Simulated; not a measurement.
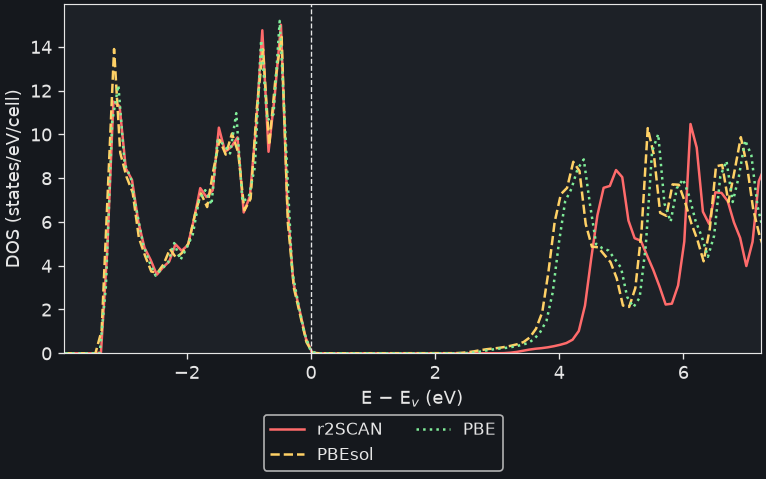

Total densities of states of MgSe, space group Pnma (No. 62), 8 atoms in the cell, by three methods on the same cell. Each is counted from its own valence-band top.

**How do the methods compare?**

r2SCAN gives a gap of 3.03 eV, PBEsol gives a gap of 2.25 eV and PBE gives a gap of 2.39 eV.

Settings. r2SCAN: DFT r2SCAN, scalar-relativistic, plane waves, PAW, no spin polarisation, 4×6×4 k mesh, 500 eV cutoff. PBEsol: DFT PBEsol, scalar-relativistic, plane waves, PAW, no spin polarisation, 4×6×4 k mesh, 420 eV cutoff, Gaussian smearing of 0.02 eV. PBE: DFT PBE, scalar-relativistic, plane waves, PAW, no spin polarisation, 4×6×4 k mesh, 420 eV cutoff, Gaussian smearing of 0.02 eV.

The structure is an invented one, so it need not be a known or stable phase.

Wall-clock times with 8 atoms in the input: PBEsol single point, 49 s; PBE single point, 58 s; r2SCAN single point, 87 s. They ran on 4 threads of Arm Neoverse V2. This isn't a like-for-like benchmark. The hosts were shared with other jobs. The program was a development build.
